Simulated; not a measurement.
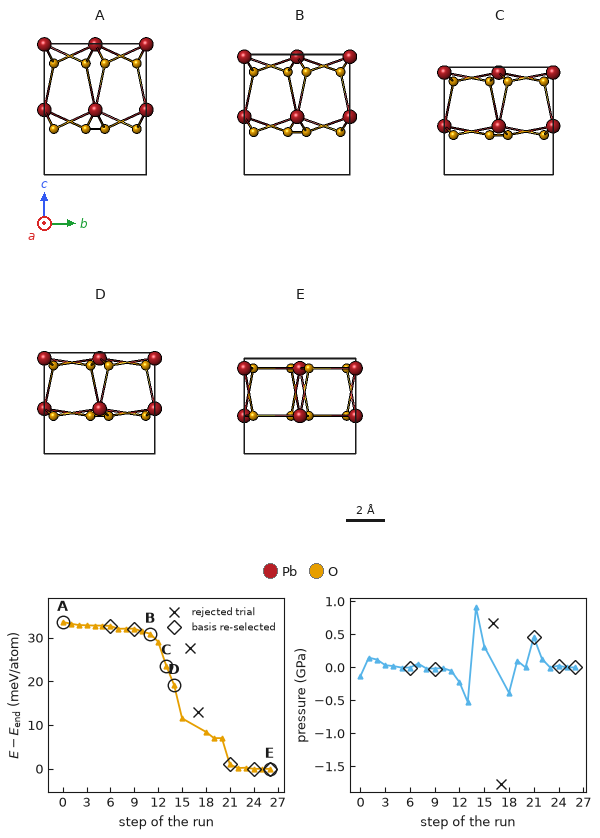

Frames of a relaxation of a crystal of PbO₂ (built on the random type), marked on the history of the run. A ball-and-stick model of the conventional cell (2 times the calculation's cell), seen along the a axis. Lengths and directions refer to the drawn axes.

Case: random cell with space group Aea2 (No. 41).

All numbers below come from DFT PBE, scalar-relativistic, plane waves, PAW. Settings: plane-wave cutoff 420 eV; k-point mesh 6 × 6 × 6; occupations gaussian; smearing width 0.02 eV; no spin polarisation; cell and atoms relaxed; force threshold 0.01 eV/Å; at most 80 steps.

Q: What happens along the run?

A: The energy falls by 33.6 meV per atom in 19 accepted moves (26 points after the start). The largest force component goes from 0.0085 to 0.0003 eV/Å. The pressure goes from −0.13 to 0.00 GPa. The line search rejected the trial steps at points 16, 17 of the run, counted from 0. The SCF was repeated 5 times at an unchanged geometry on a basis and grid sized afresh for the cell, which shifted the energy by 6.0 meV per atom at most. The largest moves relative to the cell, 0.50 Å, are those of Pb atoms. By element the largest moves are Pb 0.50 Å, O 0.26 Å. The volume changes by −10.3 %, with a 5.604 → 6.346 Å (+13.2 %), b 5.506 → 6.006 Å (+9.1 %), c 7.078 → 5.141 Å (−27.4 %). Some distances before and after: O–Pb 4.628 → 2.679 Å, O–Pb 2.539 → 2.634 Å, O–Pb 2.521 → 2.591 Å, O–Pb 2.619 → 2.679 Å. Among the angles between lasting bonds that change: O–Pb–O 132.2° → 180.0°, Pb–O–Pb 101.8° → 113.5°, O–Pb–O 81.1° → 92.5°. The space group (tolerance 0.01 Å) goes from Aea2 (No. 41) to Cmce (No. 64). The run took 6.4 min on 1 thread of Intel(R) Xeon(R) Platinum 8375C CPU @ 2.90GHz (Ice Lake), on a shared host, peak memory 0.46 GiB. Energy changes below include the shifts from bases selected anew. From step 0 to 11: Pb atoms move most (0.08 Å), volume −0.5 %, energy −2.7 meV per atom. From step 11 to 13: Pb atoms move most (0.17 Å), volume −4.2 %, energy −7.3 meV per atom. From step 13 to 14: Pb atoms move most (0.04 Å), volume −3.5 %, energy −4.5 meV per atom. From step 14 to 26: Pb atoms move most (0.25 Å), volume −2.5 %, energy −19.2 meV per atom.

```tsv
step	E − E(0), meV/atom	largest force component, eV/Å	pressure, GPa	volume, Å³/atom	note
0	0.00	0.0085	-0.13	18.201	
1	-0.40	0.0121	0.15	18.138	
2	-0.71	0.0198	0.12	18.167	
3	-0.77	0.0355	0.03	18.194	
4	-0.83	0.0212	0.02	18.196	
5	-0.83	0.0003	0.00	18.194	
6	-0.91	0.0014	0.00	18.194	same geometry, new basis
7	-1.56	0.0042	0.06	18.170	
8	-1.53	0.0014	-0.02	18.188	
9	-1.54	0.0023	-0.02	18.188	same geometry, new basis
10	-2.19	0.0035	-0.01	18.158	
11	-2.71	0.0040	-0.05	18.116	
12	-4.55	0.0761	-0.22	17.903	
13	-9.98	0.0566	-0.52	17.351	
14	-14.46	0.2747	0.91	16.747	
15	-22.08	0.1615	0.32	16.258	
16	-6.01	0.2680	0.67	16.248	rejected
17	-20.71	0.1926	-1.76	16.570	rejected
18	-25.18	0.0799	-0.38	16.339	
19	-26.60	0.0108	0.10	16.209	
20	-26.60	0.0026	0.00	16.226	
21	-32.64	0.0157	0.46	16.226	same geometry, new basis
22	-33.45	0.0148	0.13	16.287	
23	-33.38	0.0023	0.00	16.322	
24	-33.63	0.0025	0.03	16.322	same geometry, new basis
25	-33.63	0.0002	0.00	16.328	
26	-33.64	0.0003	0.00	16.328	same geometry, new basis
```
